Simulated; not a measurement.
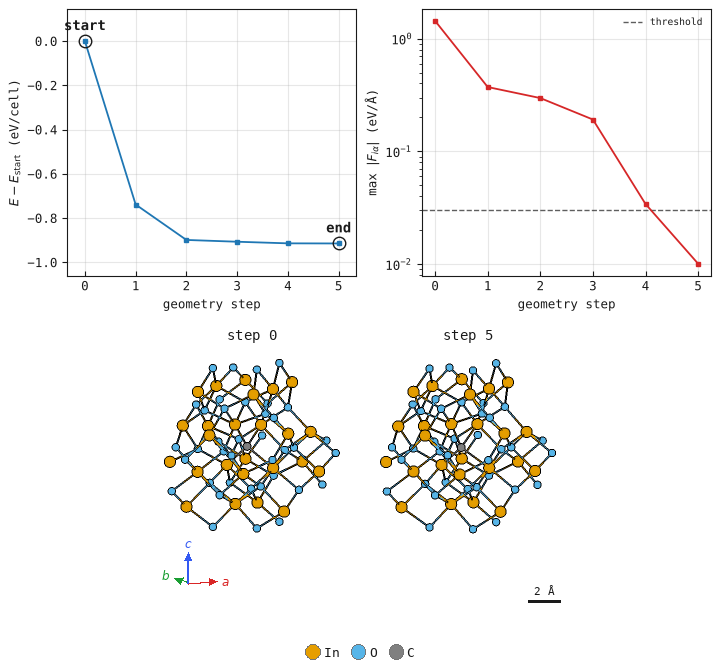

First and last geometry of a relaxation of a defect cell of composition In$_{32}$O$_{47}$C, with the history of the run. Style: ball-and-stick. Shown: the atoms within 5.8 Å of the atom that moves most (axes of the cell of the calculation (origin shifted)), slightly off an axis.

Method: DFT, PBEsol, PAW, plane waves. Settings: plane-wave cutoff 420 eV; k-point mesh 1 × 1 × 1; mesh shifted by (0.25, 0.25, 0.25); collinear spin; atoms relaxed in a fixed cell; force threshold 0.03 eV/Å; at most 80 steps.

**Read the history and describe the run.**

It converged. After 5 geometry steps the energy has fallen by 0.915 eV per cell of the calculation. Largest force component: 1.4 eV/Å at the start, 0.01 eV/Å at the end. The C atom moves most: 0.17 Å along [−2 −1 −1]. By element the largest moves are C 0.17 Å, O 0.09 Å, In 0.08 Å. The cell doesn't change. Among the contacts that change: C–In 2.140 → 2.363 Å, In–O 2.218 → 2.332 Å, In–O 2.279 → 2.194 Å, In–O 2.171 → 2.251 Å. Bond angles that change, for instance: O–In–C 88.9° → 83.2°, In–C–In 101.1° → 96.0°, In–O–In 127.8° → 123.4°.

```json
{"step": "0", "E − E(0), meV/atom": "0.00", "largest force component, eV/Å": "1.4361"}
{"step": "1", "E − E(0), meV/atom": "-9.23", "largest force component, eV/Å": "0.3722"}
{"step": "2", "E − E(0), meV/atom": "-11.23", "largest force component, eV/Å": "0.2971"}
{"step": "3", "E − E(0), meV/atom": "-11.34", "largest force component, eV/Å": "0.1917"}
{"step": "4", "E − E(0), meV/atom": "-11.43", "largest force component, eV/Å": "0.0342"}
{"step": "5", "E − E(0), meV/atom": "-11.43", "largest force component, eV/Å": "0.0101"}
```

The PBEsol relaxation behind this (80 atoms in its input) took 8.3 s (wall time) on one NVIDIA GB200 GPU, with 8 threads of Arm Neoverse V2. The command was `dft run in.yaml --threads 8 --pin off --max-ram 118750MiB --runs-dir r --events-out ev --progress --plain --backend cuda --devices 0, --max-vram 170GiB`. The host was shared, and the program was a development build.
